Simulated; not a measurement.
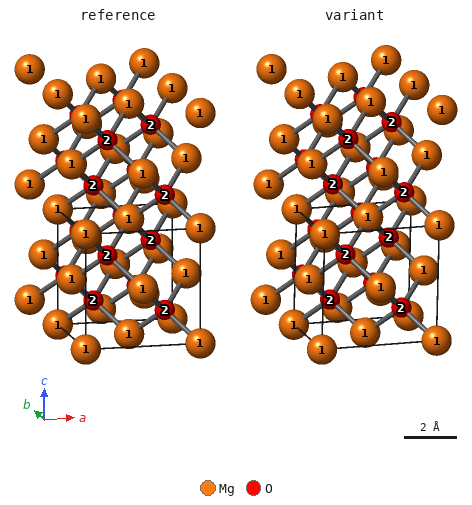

Left: a crystal of MgO (built on the zincblende type) at its r2SCAN-relaxed geometry. Right: the same structure after one change, at the same scale. Style: ball-and-stick. Shown: the conventional cell (4 times the calculation's cell), repeated 1 × 2 × 2 with one cell outlined, slightly off an axis. Lengths and directions refer to the drawn axes.

Method: DFT, HSE06, plane waves, PAW. Settings: plane-wave cutoff 420 eV; k-point mesh 6 × 6 × 6; occupations fixed; no spin polarisation.

**Which change leads from the left to the right?**

The cell is strained by +2.5 % along [1 0 1], −2.5 % along [1 0 −1], none along the third axis (volume −0.1 %). The atoms were relaxed with r2SCAN under that strain, and this is a single point on that geometry.

**How do the computed properties respond?**

Some distances before and after: Mg–O 1.976 → 1.968 to 1.987 Å. The space group (tolerance 0.01 Å) goes from F-43m (No. 216) to Imm2 (No. 44). It costs 8.2 meV per atom. The pressure goes from 0.0 to 0.0 GPa. The principal stresses (compression positive) are 4.5 GPa along [1 0 −1], −0.2 GPa along b, −4.3 GPa along [1 0 1]. The forces stay under 0.01 eV/Å. The band gap: 5.27 eV before, 5.11 eV after.

Time and hardware: of two timed runs behind this (HSE06 single point; inputs of 2 atoms), the shorter took 27 s of wall time and the longer 43 s, on 2 threads (processor not recorded). The program was a development build.
